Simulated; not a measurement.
System: Ge, space group I4/mmm, 1 atom in the primitive cell. The cell is scaled at fixed shape and fractional positions; at the middle volume, a = 3.217 Å, c = 3.746 Å (tetragonal axes). PBE, built-in PAW, no spin polarisation, no spin-orbit coupling, 12×12×12 k mesh, 420 eV cutoff, Fermi-Dirac smearing of 0.05 eV.

It is a metal. At 19.38 Å³/atom some levels near the Fermi level are Z double above at +0.69 eV, P single below at −1.22 eV and Z single below at −2.48 eV (named by k point, degeneracy and side).

Q: How does each level move against the Fermi level from 18.22 Å³/atom to 20.55 Å³/atom?

A: Z double above stays near +0.69 eV, P single below goes from −1.41 to −1.04 eV and Z single below goes from −2.70 to −2.29 eV.

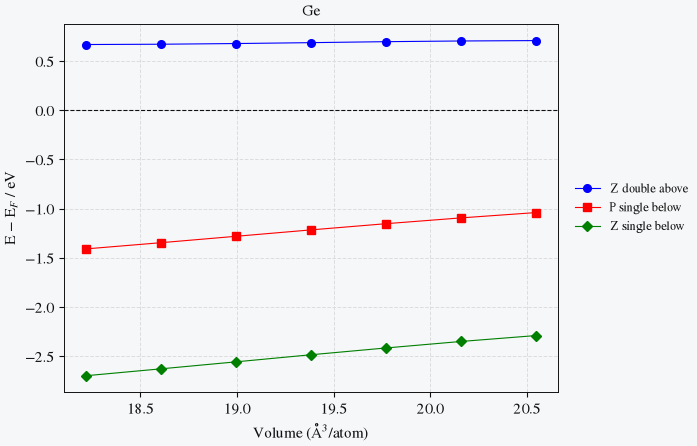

Levels at named k points against volume, from the Fermi level of each run. Each is named by its point, its degeneracy (spin aside) and its side of the Fermi level at the middle volume, where it is the nearest level on that side.

```
       volume  Z double above (eV)  P single below (eV)  Z single below (eV)
18.22 Å³/atom                 0.67                −1.41                −2.70
18.61 Å³/atom                 0.67                −1.35                −2.63
19.00 Å³/atom                 0.68                −1.28                −2.56
19.38 Å³/atom                 0.69                −1.22                −2.48
19.77 Å³/atom                 0.70                −1.15                −2.42
20.16 Å³/atom                 0.70                −1.09                −2.35
20.55 Å³/atom                 0.71                −1.04                −2.29
```

The cell was built by a generator and needn't be a form met in nature. The Fermi level is that of this mesh and smearing. The pressure runs from 5 to −3 GPa along the series.

Timing: 7 timed runs behind this (PBE single point) took 1.3 to 2.1 s of wall time each (median 1.7 s), on one thread of Intel Xeon at 2.3 GHz. Launch command: `dft run input.yaml --threads 1 --pin off --max-ram 3584MiB --backend cpu --events-out ev --progress --plain --runs-dir out`. The hosts were shared with other jobs. The program was a development build.
